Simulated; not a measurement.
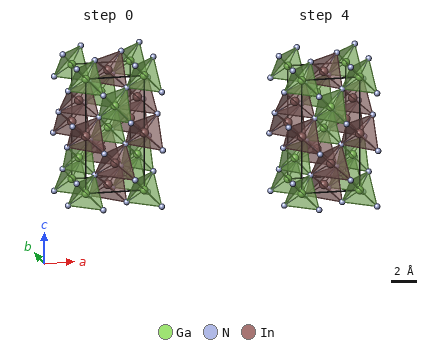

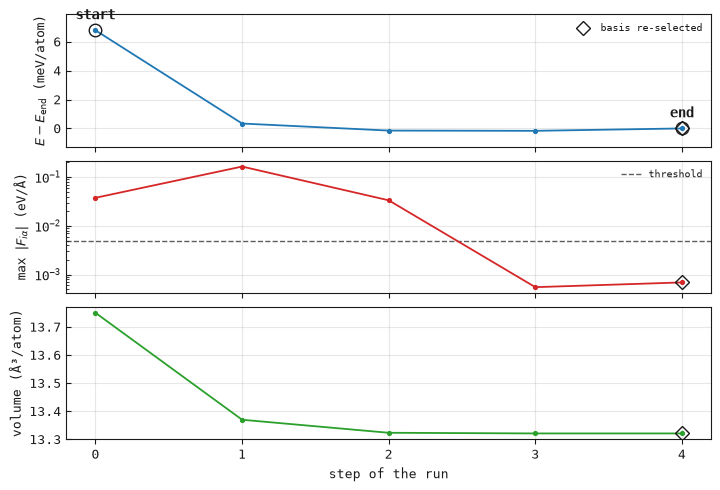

First and last geometry of a relaxation of a crystal of InGaN2 (a generated structure, set up in I-42d), with the history of the run. A polyhedral model of the conventional cell (2 times the calculation's cell), seen slightly off an axis. Lengths and directions refer to the drawn axes.

Level of theory: DFT, r2SCAN, plane waves, PAW. (plane-wave cutoff 500 eV; k-point mesh 6 × 6 × 6; occupations fermi dirac; smearing width 0.02 eV; no spin polarisation; cell and atoms relaxed; force threshold 0.005 eV/Å)

> What do the curves and the structures tell?

It converged. The energy falls by 6.8 meV per atom in 3 accepted moves (4 points after the start). Largest force component: 0.038 eV/Å at the start, 0.00069 eV/Å at the end. Pressure: −4.89 GPa at the start and 0.00 GPa at the end. The SCF was repeated once at an unchanged geometry on a basis and grid sized afresh for the cell, which shifted the energy by 0.2 meV per atom at most. No atom moves by more than 0.005 Å relative to the cell. The volume changes by −3.1 %, with a = b 4.818 → 4.771 Å (−1.0 %), c 9.479 → 9.365 Å (−1.2 %). Some distances before and after: Ga–N 1.981 → 1.958 Å, In–N 2.179 → 2.158 Å. The space group stays I-42d (No. 122). Cost: 14 s on 4 threads of Intel(R) Xeon(R) 6975P-C (Granite Rapids) (shared host), peak memory 0.9 GiB.

```
step  E − E(0), meV/atom  largest force component, eV/Å  pressure, GPa  volume, Å³/atom                      note
   0                0.00                         0.0377          -4.89           13.750                          
   1               -6.44                         0.1651          -0.54           13.370                          
   2               -6.93                         0.0335          -0.02           13.323                          
   3               -6.95                         0.0006           0.00           13.321                          
   4               -6.78                         0.0007           0.00           13.321  same geometry, new basis
```
